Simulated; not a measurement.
Run report: Ti, geometry relaxation (part 1 of 2)

The run: geometry relaxation of Ti (P6₃/mmc, 2 atoms in the cell). Method and program: DFT, LDA, PAW with the program's default frozen-core files, scalar-relativistic, no spin polarisation.

The structure was built on a prototype by a generator; it need not be a known phase. It belongs to a series of runs on one base structure; here: bulk cell relaxed. Figures and captions count atoms from 1; the log counts them from 0 in places.

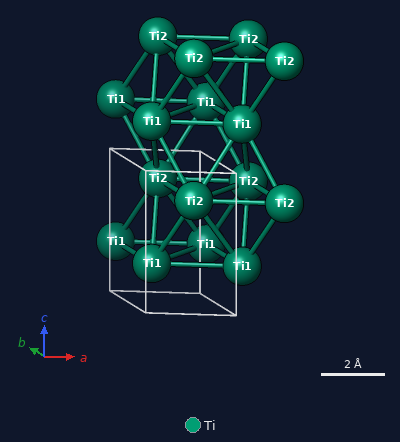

The input geometry (ball-and-stick view of the cell of the calculation, repeated 2 × 2 × 2, seen slightly off an axis; atoms are numbered from 1 in the order of the input). An atom can appear more than once, as a periodic image.

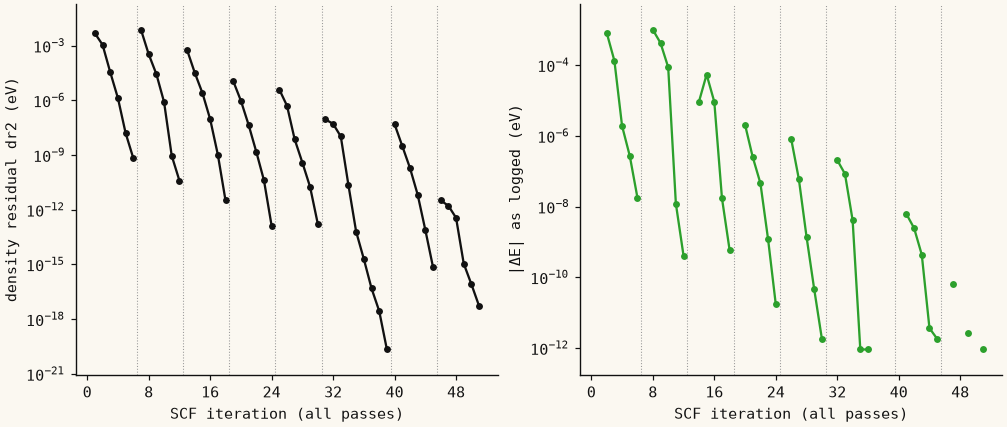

Convergence of the self-consistent field: density residual dr2 and size of the energy change against the SCF iteration. The dotted lines part the SCF passes of the relaxation: geometry steps, rejected trials and re-solves on a re-selected basis. The 8 passes take 6 to 9 iterations each, 51 in all.

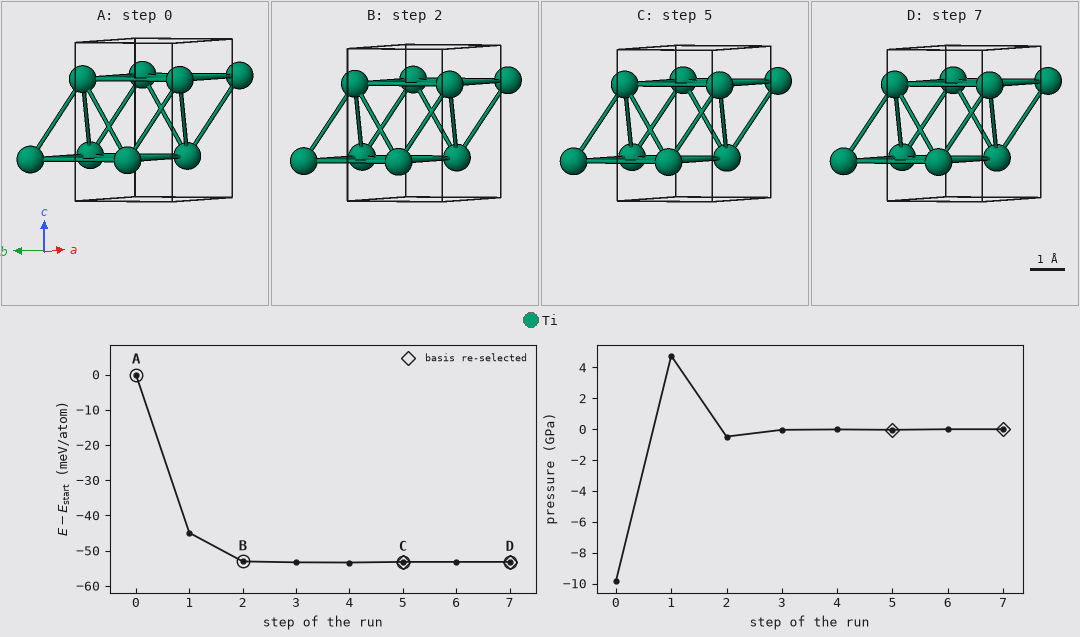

Frames of the relaxation (ball-and-stick view of the cell of the calculation, repeated 2 × 2 × 1, seen at an oblique angle) above the curves, on which the letters mark them (the first geometry is step 0 here and step 1 in the log).

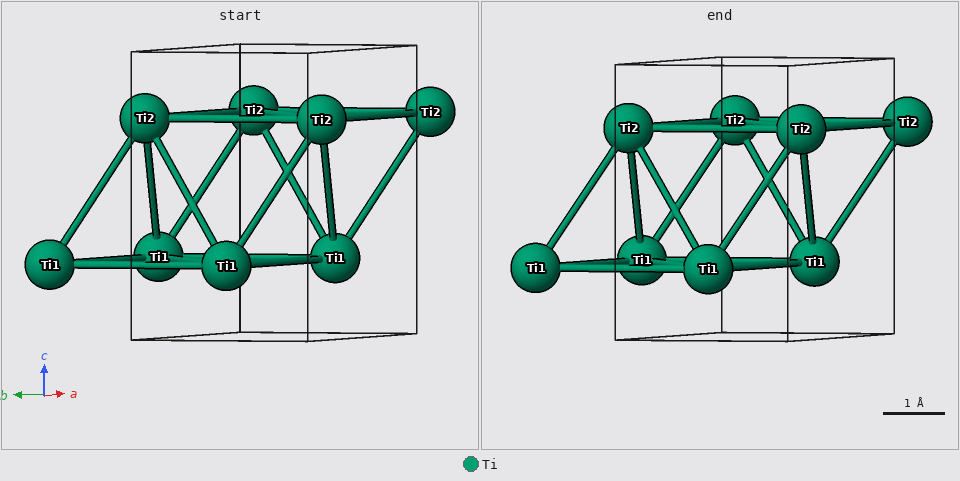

Before (left) and after (right) the relaxation, at one scale (ball-and-stick view of the cell of the calculation, repeated 2 × 2 × 1, seen at an oblique angle). Over 5 geometry steps the energy falls by 53.2 meV per atom. All forces vanish by symmetry, so only the cell relaxes. The pressure goes from −9.86 to 0.00 GPa. The atoms keep their places relative to the cell (all moves are under 0.005 Å). The drawn cell changes as follows: a = b 2.931 → 2.864 Å (−2.3 %), c 4.749 → 4.538 Å (−4.4 %); the volume changes by −8.8 %. Distances before and after: Ti1–Ti2 2.916 → 2.808 Å, Ti1–Ti1 2.931 → 2.864 Å. The space group stays P6_3/mmc (No. 194). The energy change given includes the shifts at the re-selections in mid-walk, which come without any move. A last SCF at the same geometry on a re-selected plane-wave basis shifts the energy by +0.0 meV per atom. (Atoms are counted from 1 in the order of the input.)

The input and output of the run follow.

## The input
```yaml
crystal:
  lattice:
    - [2.9313902092, 0.0, 0.0]
    - [-1.4656951046, 2.5386583896, 0.0]
    - [0.0, 0.0, 4.7488521389]
  atoms:
    - { symbol: Ti, position: [0.3333333333, 0.6666666667, 0.25] }
    - { symbol: Ti, position: [0.6666666667, 0.3333333333, 0.75] }
kpoints:
  mp_grid: { grid: [17, 17, 9] }
scf:
  occupations: { method: fermi_dirac, width: 0.1 }
hamiltonian:
  xc: lda
  pseudopotentials: { kind: paw }
output:
  forces: true
  stress: true
relax:
  f_tol: 0.005
  max_steps: 40
  cell: {}
```

Launched with:
```bash
dft run input.yaml --threads 2 --pin off --max-ram 4096MiB --backend cpu --events-out ev --progress --plain --runs-dir out
```

## Output
```
Engine: dft, aarch64-unknown-linux-gnu
Pseudopotentials: kind: paw
Pseudopotential: Ti, paw, valence charge 12, recommended cutoff 420 eV (normal), Ti.paw
Functional definition: SPW92
  exchange = slater_x
  correlation = pw_c
Crystal: 2 atoms, lattice volume = 35.340 Å³
Basis set: ecut = 420 eV, 687 PW (Γ)
Bands: 16, of which v1, the nominal top of the filled ones, is band 12 counted from 1 (11 counted from 0)
Symmetry: 24 space group operations
Space group: P63/mmc (ITA 194), of the structure as read, at distance tolerance 3.3e-5 Å
k-points: 165 of 2601
Non-local potential: Ti, projectors of the file, l = 0: 3, l = 1: 2, l = 2: 3, l = 3: 1
PAW form: soft (Blöchl's): semilocal exchange-correlation on the pseudo side does not see the compensation charge
PAW frozen core: Ti, regenerated for the run's functional, and the local potential with it (the file was generated under x = pbe(κ = 0.804, μ = 0.2195149727645171), c = pbe(β = 0.06672455060314922))
PAW one-centre angular grid: Ti, 590 points (default); XC on 64 Gauss nodes
Initial density: superposition of atomic densities (neutral atoms: chi_scale 0, normalization atom), corrected by the library's trained network
Initial wavefunctions: pseudopotential atomic-orbital guess
Functional: x = slater, c = lda
SCF iter   1: F=—  HF=-4900.532062 eV  |F-HF|=—  |Δ(HF+E_count)|=         —  Δρ=5.85e-3  dr2=4.77e-3  ethr=1.77e-3  ⟨swp⟩=3.8  Hψ=10797  notcnv=0
preconditioner: auto → none  [metal: Δε(μ)=0.012 eV  Ē_g=2.760 eV  σ=0.100 eV  W_gap=0.03  n_scr=8 (ndim 8)  ℏωp=17.7 eV  f_vac=0.000  D(μ)=2.36/eV (n_scr^D=22)  sad-step TF]
SCF iter   2: F=—  HF=-4900.531231 eV  |F-HF|=—  |Δ(HF+E_count)|=   8.31e-4  Δρ=2.92e-3  dr2=1.12e-3  ethr=1.99e-5  ⟨swp⟩=1.3  Hψ=4220  notcnv=0
SCF iter   3: F=—  HF=-4900.531365 eV  |F-HF|=—  |Δ(HF+E_count)|=   1.34e-4  Δρ=4.80e-4  dr2=3.49e-5  ethr=4.65e-6  ⟨swp⟩=1.0  Hψ=2649  notcnv=0
SCF iter   4: F=—  HF=-4900.531367 eV  |F-HF|=—  |Δ(HF+E_count)|=   1.91e-6  Δρ=6.51e-5  dr2=1.32e-6  ethr=1.45e-7  ⟨swp⟩=3.0  Hψ=5200  notcnv=0
iter 5 did not close the SCF: its close was put off for the readings that it lacked (scf_convergence_deferred on its scf_iter line)
SCF iter   5: F=-4900.531367 eV  HF=-4900.531367 eV  |F-HF|=1.36e-8  |Δ(HF+E_count)|=   2.73e-7  Δρ=8.39e-6  dr2=1.61e-8  ethr=5.50e-9  ⟨swp⟩=3.0  Hψ=5447  notcnv=0
SCF iter   6: F=-4900.531367 eV  HF=-4900.531367 eV  |F-HF|=7.55e-11  |Δ(HF+E_count)|=   1.79e-8  Δρ=1.51e-6  dr2=6.75e-10  ethr=6.71e-11  ⟨swp⟩=1.0  Hψ=8250  notcnv=0
SCF 1 converged in 6 iterations: F = -4900.531367 eV  dr2 = 6.75e-10
  greatest PAW one-centre occupation: 0.999 electrons in one spin orbital (limit 2), on the Ti atom at site 1 (counted from 0), in its partial waves of l = 0
relax step   1: F+E_penalty+E_count = -4900.53136663 eV  Δ(F+E_penalty+E_count) = +0.000e0 eV  max|allowed force component| = 2.035e-16 eV/Å  Δτ_max = 0.0000 Å  P = -9.857 GPa  Ω = 35.340 Å³  (6 SCF iters, dr2 threshold 1.00e-7 eV, accepted)
Crystal: 2 atoms, lattice volume = 31.113 Å³
Basis set: ecut = 420 eV, 603 PW (Γ)
Initial density: handed on by an earlier stage of this run
Initial wavefunctions: those handed on with the density
iter 1 solved again at ethr=3.01e-5 eV; its pass at ethr=3.10e-3 eV (dr2=7.22e-3 eV) is discarded
SCF iter   1: F=—  HF=-4900.621728 eV  |F-HF|=—  |Δ(HF+E_count)|=         —  Δρ=4.98e-3  dr2=7.46e-3  ethr=3.01e-5  ⟨swp⟩=1.0  Hψ=17741  notcnv=0
preconditioner: auto → none  [metal: Δε(μ)=0.011 eV  Ē_g=3.094 eV  σ=0.100 eV  W_gap=0.03  n_scr=8 (ndim 8)  ℏωp=18.8 eV  f_vac=0.000  D(μ)=2.04/eV (n_scr^D=22)]
SCF iter   2: F=—  HF=-4900.620716 eV  |F-HF|=—  |Δ(HF+E_count)|=   1.01e-3  Δρ=1.65e-3  dr2=3.41e-4  ethr=3.01e-5  ⟨swp⟩=2.8  Hψ=4945  notcnv=0
SCF iter   3: F=—  HF=-4900.621143 eV  |F-HF|=—  |Δ(HF+E_count)|=   4.27e-4  Δρ=4.87e-4  dr2=2.77e-5  ethr=1.42e-6  ⟨swp⟩=2.0  Hψ=3272  notcnv=0
SCF iter   4: F=—  HF=-4900.621231 eV  |F-HF|=—  |Δ(HF+E_count)|=   8.79e-5  Δρ=5.31e-5  dr2=8.20e-7  ethr=1.16e-7  ⟨swp⟩=2.0  Hψ=3342  notcnv=0
iter 5 did not close the SCF: its close was put off for the readings that it lacked (scf_convergence_deferred on its scf_iter line)
SCF iter   5: F=-4900.621231 eV  HF=-4900.621231 eV  |F-HF|=9.40e-10  |Δ(HF+E_count)|=   1.21e-8  Δρ=2.41e-6  dr2=9.18e-10  ethr=3.42e-9  ⟨swp⟩=2.0  Hψ=3246  notcnv=0
SCF iter   6: F=-4900.621231 eV  HF=-4900.621231 eV  |F-HF|=4.18e-11  |Δ(HF+E_count)|=  4.06e-10  Δρ=5.33e-7  dr2=4.00e-11  ethr=3.82e-12  ⟨swp⟩=1.0  Hψ=8166  notcnv=0
SCF 2 converged in 6 iterations: F = -4900.621231 eV  dr2 = 4.00e-11
relax step   2: F+E_penalty+E_count = -4900.62123111 eV  Δ(F+E_penalty+E_count) = -8.986e-2 eV  max|allowed force component| = 1.480e-16 eV/Å  Δτ_max = 0.0000 Å  P = +4.760 GPa  Ω = 31.113 Å³  energy of the carried Pulay correction = +9.365e-4 eV  (6 SCF iters, dr2 threshold 2.00e-7 eV, accepted)
Crystal: 2 atoms, lattice volume = 32.364 Å³
Basis set: ecut = 420 eV, 615 PW (Γ)
iter 1 solved again at ethr=2.10e-6 eV; its pass at ethr=3.10e-3 eV (dr2=5.05e-4 eV) is discarded
SCF iter   1: F=—  HF=-4900.637428 eV  |F-HF|=—  |Δ(HF+E_count)|=         —  Δρ=1.38e-3  dr2=5.77e-4  ethr=2.10e-6  ⟨swp⟩=2.0  Hψ=17755  notcnv=0
preconditioner: auto → none  [metal: Δε(μ)=0.008 eV  Ē_g=2.960 eV  σ=0.100 eV  W_gap=0.02  n_scr=8 (ndim 8)  ℏωp=18.5 eV  f_vac=0.000  D(μ)=2.16/eV (n_scr^D=22)]
SCF iter   2: F=—  HF=-4900.637419 eV  |F-HF|=—  |Δ(HF+E_count)|=   9.23e-6  Δρ=5.19e-4  dr2=3.25e-5  ethr=2.10e-6  ⟨swp⟩=2.9  Hψ=5169  notcnv=0
SCF iter   3: F=—  HF=-4900.637474 eV  |F-HF|=—  |Δ(HF+E_count)|=   5.46e-5  Δρ=1.44e-4  dr2=2.50e-6  ethr=1.35e-7  ⟨swp⟩=2.2  Hψ=3518  notcnv=0
iter 4 did not close the SCF: its close was put off for the readings that it lacked (scf_convergence_deferred on its scf_iter line)
SCF iter   4: F=-4900.637483 eV  HF=-4900.637483 eV  |F-HF|=4.05e-8  |Δ(HF+E_count)|=   9.22e-6  Δρ=1.72e-5  dr2=9.34e-8  ethr=1.04e-8  ⟨swp⟩=2.0  Hψ=3398  notcnv=0
iter 5 did not close the SCF: its close was put off for the readings that it lacked (scf_convergence_deferred on its scf_iter line)
SCF iter   5: F=-4900.637483 eV  HF=-4900.637483 eV  |F-HF|=9.19e-10  |Δ(HF+E_count)|=   1.72e-8  Δρ=2.35e-6  dr2=1.06e-9  ethr=3.89e-10  ⟨swp⟩=2.0  Hψ=3280  notcnv=0
SCF iter   6: F=-4900.637483 eV  HF=-4900.637483 eV  |F-HF|=3.64e-12  |Δ(HF+E_count)|=  5.78e-10  Δρ=2.06e-7  dr2=3.25e-12  ethr=4.41e-12  ⟨swp⟩=1.0  Hψ=8017  notcnv=0
SCF 3 converged in 6 iterations: F = -4900.637483 eV  dr2 = 3.25e-12
relax step   3: F+E_penalty+E_count = -4900.63748306 eV  Δ(F+E_penalty+E_count) = -1.625e-2 eV  max|allowed force component| = 7.401e-17 eV/Å  Δτ_max = 0.0000 Å  P = -0.478 GPa  Ω = 32.364 Å³  energy of the carried Pulay correction = +6.462e-4 eV  (6 SCF iters, dr2 threshold 2.00e-7 eV, accepted)
Crystal: 2 atoms, lattice volume = 32.254 Å³
iter 1 solved again at ethr=3.15e-8 eV; its pass at ethr=3.10e-3 eV (dr2=7.57e-6 eV) is discarded
SCF iter   1: F=—  HF=-4900.638006 eV  |F-HF|=—  |Δ(HF+E_count)|=         —  Δρ=2.15e-4  dr2=1.15e-5  ethr=3.15e-8  ⟨swp⟩=2.4  Hψ=17600  notcnv=0
preconditioner: auto → none  [metal: Δε(μ)=0.017 eV  Ē_g=2.976 eV  σ=0.100 eV  W_gap=0.04  n_scr=8 (ndim 8)  ℏωp=18.5 eV  f_vac=0.000  D(μ)=2.14/eV (n_scr^D=22)]
SCF iter   2: F=—  HF=-4900.638004 eV  |F-HF|=—  |Δ(HF+E_count)|=   2.08e-6  Δρ=8.70e-5  dr2=9.57e-7  ethr=3.15e-8  ⟨swp⟩=3.0  Hψ=5274  notcnv=0
iter 3 did not close the SCF: its close was put off for the readings that it lacked (scf_convergence_deferred on its scf_iter line)
SCF iter   3: F=-4900.638004 eV  HF=-4900.638004 eV  |F-HF|=3.36e-8  |Δ(HF+E_count)|=   2.53e-7  Δρ=2.04e-5  dr2=4.60e-8  ethr=3.99e-9  ⟨swp⟩=2.3  Hψ=3346  notcnv=0
iter 4 did not close the SCF: its close was put off for the readings that it lacked (scf_convergence_deferred on its scf_iter line)
SCF iter   4: F=-4900.638004 eV  HF=-4900.638004 eV  |F-HF|=9.24e-10  |Δ(HF+E_count)|=   4.60e-8  Δρ=2.95e-6  dr2=1.53e-9  ethr=1.92e-10  ⟨swp⟩=2.1  Hψ=3400  notcnv=0
iter 5 did not close the SCF: its close was put off for the readings that it lacked (scf_convergence_deferred on its scf_iter line)
SCF iter   5: F=-4900.638004 eV  HF=-4900.638004 eV  |F-HF|=2.64e-11  |Δ(HF+E_count)|=   1.19e-9  Δρ=4.06e-7  dr2=4.17e-11  ethr=6.39e-12  ⟨swp⟩=2.1  Hψ=3462  notcnv=0
SCF iter   6: F=-4900.638004 eV  HF=-4900.638004 eV  |F-HF|=1.82e-12  |Δ(HF+E_count)|=  1.73e-11  Δρ=3.68e-8  dr2=1.32e-13  ethr=1.00e-12  ⟨swp⟩=1.0  Hψ=5944  notcnv=0
SCF 4 converged in 6 iterations: F = -4900.638004 eV  dr2 = 1.32e-13
relax step   4: F+E_penalty+E_count = -4900.63800384 eV  Δ(F+E_penalty+E_count) = -5.208e-4 eV  max|allowed force component| = 3.053e-16 eV/Å  Δτ_max = 0.0000 Å  P = -0.040 GPa  Ω = 32.254 Å³  energy of the carried Pulay correction = +6.708e-4 eV  (6 SCF iters, dr2 threshold 2.00e-7 eV, accepted)
Crystal: 2 atoms, lattice volume = 32.251 Å³
iter 1 solved again at ethr=9.49e-9 eV; its pass at ethr=3.10e-3 eV (dr2=2.28e-6 eV) is discarded
```

The run behind this (2 atoms in its input) took 20 s on 2 threads of Arm Neoverse V1, with a peak memory of 0.37 GiB. The host was shared with other jobs. The program was a development build.
